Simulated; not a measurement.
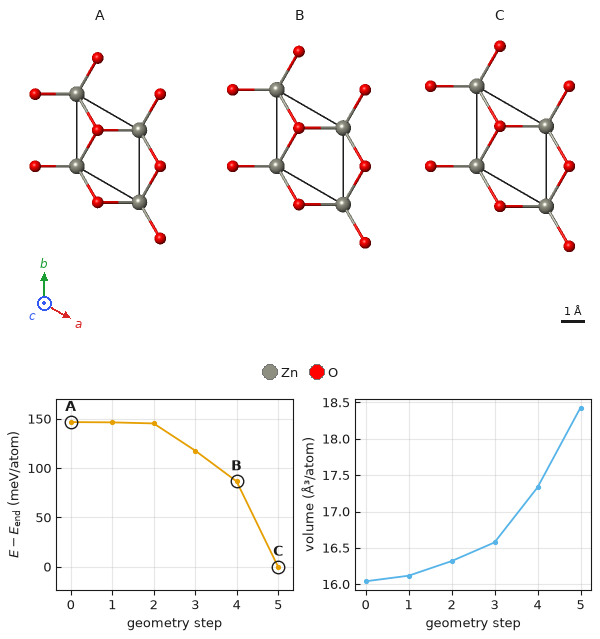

Frames of a relaxation of solid ZnO5 (a generated structure, set up in P-6m2), marked on the history of the run. The picture is a ball-and-stick view of the cell of the calculation, seen along the c axis.

All numbers below come from an electronic-structure code, DFT PBE, scalar-relativistic, plane waves, PAW. Set-up: plane-wave cutoff 420 eV; k-point mesh 12 × 12 × 4; occupations gaussian; smearing width 0.1 eV; collinear spin; cell and atoms relaxed; force threshold 0.01 eV/Å; at most 80 steps.

### What happens along the run?

The run was cut off at its time limit before the relaxation converged, so the last structure is only a point on the way. The largest moves relative to the cell, 0.045 Å, are those of O atoms. Zn stays in place. The drawn cell changes as follows: a = b 3.271 → 3.627 Å (+10.9 %), c 10.388 → 9.706 Å (−6.6 %); the volume changes by +14.9 %. Some distances before and after: O–Zn 2.150 → 2.285 Å, O–O 1.295 → 1.256 Å. Among the angles between lasting bonds that change: Zn–O–Zn 99.0° → 105.0°, O–Zn–O 99.0° → 105.0°, O–Zn–O 127.9° → 125.5°. The space group stays P-6m2 (No. 187). Over 5 geometry steps the energy falls by 147 meV per atom. The largest force component goes from 0.28 to 2.6 eV/Å. Pressure: 0.42 GPa at the start and −6.41 GPa at the end. From step 0 to 4: O atoms move most (0.03 Å), volume +8.0 %, energy −60.1 meV per atom. From step 4 to 5: O atoms move most (0.07 Å), volume +6.3 %, energy −86.6 meV per atom.

Limits of the set-up: without a dispersion correction the spacing of layers or molecules that only dispersion holds together is unreliable.

The PBE cell relaxation behind this (6 atoms in its input) was stopped at its time limit after 28 min of wall time on one thread of Arm Neoverse N1, with a peak memory of 0.87 GiB. The command was `dft run input.yaml --threads 1 --pin off --max-ram 2560MiB --backend cpu --events-out ev --progress --plain --runs-dir out`. The host was shared, so the time is rough. The program was a development build.
